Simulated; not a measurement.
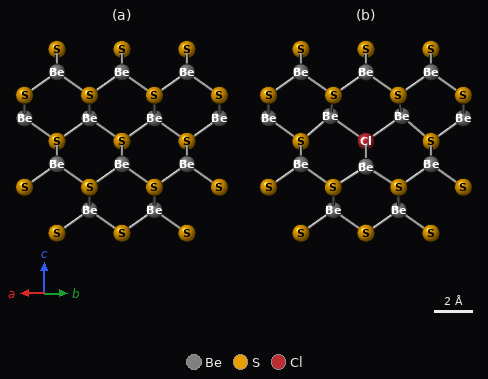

Left: perfect BeS. Right: the same region with one point defect, after relaxing the atoms in a supercell of 64 sites. Style: ball-and-stick. Shown: the atoms within 6.0 Å of one point, in a slice 4.2 Å thick across the line of sight, along [110].

These are results of DFT, PBEsol, PAW, plane waves, not measurements. Settings: plane-wave cutoff 420 eV; k-point mesh 1 × 1 × 1; mesh shifted by (0.25, 0.25, 0.25); collinear spin. Fermi-Dirac smearing of 0.01 eV. The axes drawn are those of the host's conventional cell.

> What kind of defect was made?

A sulfur atom is replaced by chlorine.

The charge state of the cell is 0.

> What does the relaxation do around it?

In the host the S atom has 4 Be at 2.09 Å; the Cl atom ends with 4 Be at 2.25 to 2.31 Å. Of the host's atoms, a beryllium atom moves furthest from its site, by 0.21 Å. The cell's net moment is 1.00 μB.

A run of the PBEsol relaxation behind this (64 atoms in its input) needed 3.4 s of wall time on one NVIDIA GB200 GPU, with 8 threads of Arm Neoverse V2. The machine was shared, and the program was a development build.
